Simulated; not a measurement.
The compound is LaHg2 (space group P6/mmm, No. 191), taken as the geometry relaxed at fixed volume with DFT PBEsol, scalar-relativistic, plane waves, PAW.

Space group P6/mmm (No. 191). a = 4.972 Å, b = 4.972 Å, c = 3.378 Å, α = 90.00°, β = 90.00°, γ = 120.00°

| atom | site | symmetry | x | y | z |
| --- | --- | --- | --- | --- | --- |
| La | 1a | 6/mmm | 0.0000 | 0.0000 | 0.0000 |
| Hg | 2d | -6m2 | 0.3333 | 0.6667 | 0.5000 |

Bonds are taken as Hg–Hg below 3.1 Å; La is left out of the net, as the electropositive filling of the structure; no other contact counts. Simplification: prune 0- and 1-connected atoms, fold 2-connected ones into links.

Derive the underlying net.

The result is a uninodal 3-connected, two-periodic (layers) net: Hg is a 3-connected node. It is the hcb net, known from graphene. The layers lie parallel to (001).

| node | links | point symbol | coordination sequence |
| --- | --- | --- | --- |
| Hg | 3 | 6³ | 3 6 9 12 |

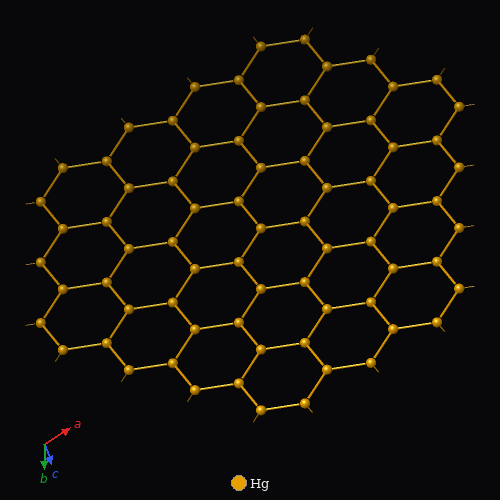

Nodes are coloured by topological kind. One layer is drawn. Edges to nodes outside the piece are drawn as stubs.

Cost: the PBEsol fixed-volume relaxation behind this (3 atoms in its input) took 13 s of wall time on 4 threads of Arm Neoverse N1, with a peak memory of 0.52 GiB. Command: `dft run input.yaml --threads 4 --pin off --max-ram 4096MiB --backend cpu --events-out ev --progress --plain --runs-dir out`. The host was shared with other jobs. The program was a development build.
